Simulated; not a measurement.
Al₃Ru₂

```yaml
crystal:
  lattice:
    - [4.13660, 0.00000, 0.00000]
    - [-2.06830, 3.58240, 0.00000]
    - [0.00000, 0.00000, 7.96953]
  atoms:
    - { symbol: Al, position: [0.00000, 0.00000, 0.67433] }
    - { symbol: Al, position: [0.00000, 0.00000, 0.32567] }
    - { symbol: Al, position: [0.00000, 0.00000, 0.00000] }
    - { symbol: Ru, position: [0.33333, 0.66667, 0.50000] }
    - { symbol: Ru, position: [0.66667, 0.33333, 0.50000] }
```

Space group P6/mmm; a structure generated by program, which may or may not match a known phase; computed without spin polarisation.

Method: DFT PBE, scalar-relativistic, plane waves, PAW.

Core electrons are frozen (PAW), and the valence fields are smoothed inside the atomic spheres.

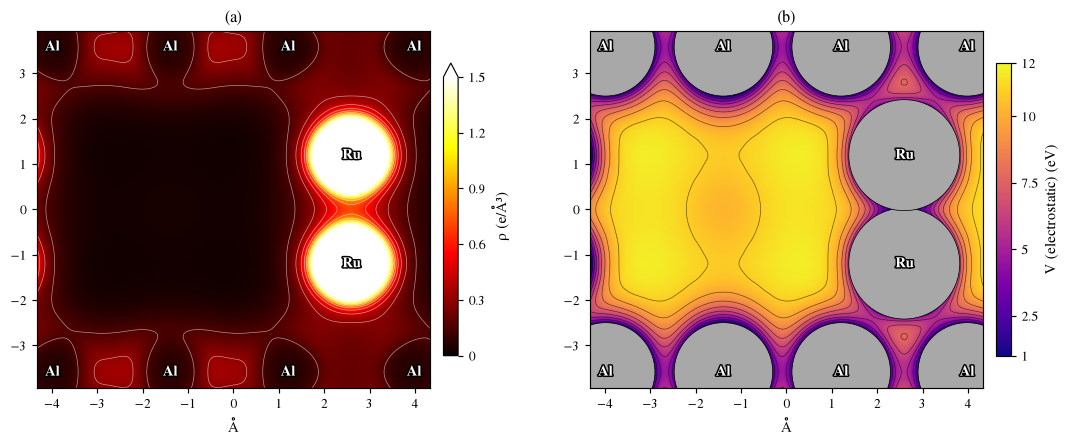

Figure 1. (a) valence charge density (pseudo); (b) electrostatic potential energy of an electron on the (110) plane of the conventional cell. Grey discs cover the atomic cores in the potential map.

Question: What does the map show?

Answer:
- The plane passes through Al and Ru nuclei.
- Ru–Ru (2.39 Å): ρ is about 0.7 e/Å³ halfway.
- Al–Al (2.60 Å): ρ is about 0.33 e/Å³ halfway.
- Al–Ru (2.76 Å): the density is about 0.29 e/Å³ at the midpoint.
- Al–Al (2.78 Å): ρ at the midpoint is about 0.2 e/Å³.
- Between the atoms the lowest density in this plane is 0.02 e/Å³.
- Outside the cores the potential energy rises away from the atoms and is highest about 2.2 Å from the nearest atoms; its zero is arbitrary.

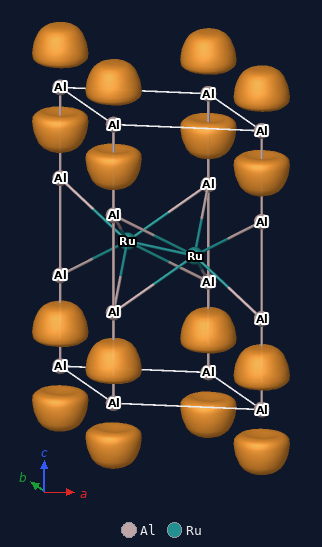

Figure 2. Isosurface of the electron localisation function at 0.9 (orange), seen slightly off an axis. Core shells and regions of very low density are left out. Sticks mark near contacts.

Question: Describe the localisation domains.

Answer: The ELF exceeds this value in two regions between bonded Al–Al atoms, counted in one cell of 5 atoms. Any copies at cell faces, edges or corners count once. Profiles from the grid: Ru–Ru (2.39 Å): the ELF is about 0.35 at the midpoint. Al–Al (2.60 Å): the ELF peaks at about 1 between the atoms.

Question: Metal or insulator at this level of theory?

Answer: It has no gap at the Fermi level at this level of theory.

The PBE cell relaxation behind this (5 atoms in its input) took 1.8 min on one thread of Intel Xeon at 2.5 GHz (Skylake/Cascade Lake), with a peak memory of 0.52 GiB. Launch command: `dft run input.yaml --threads 1 --pin off --max-ram 2560MiB --backend cpu --events-out ev --progress --plain --runs-dir out`. The host was shared with other jobs. The program was a development build.
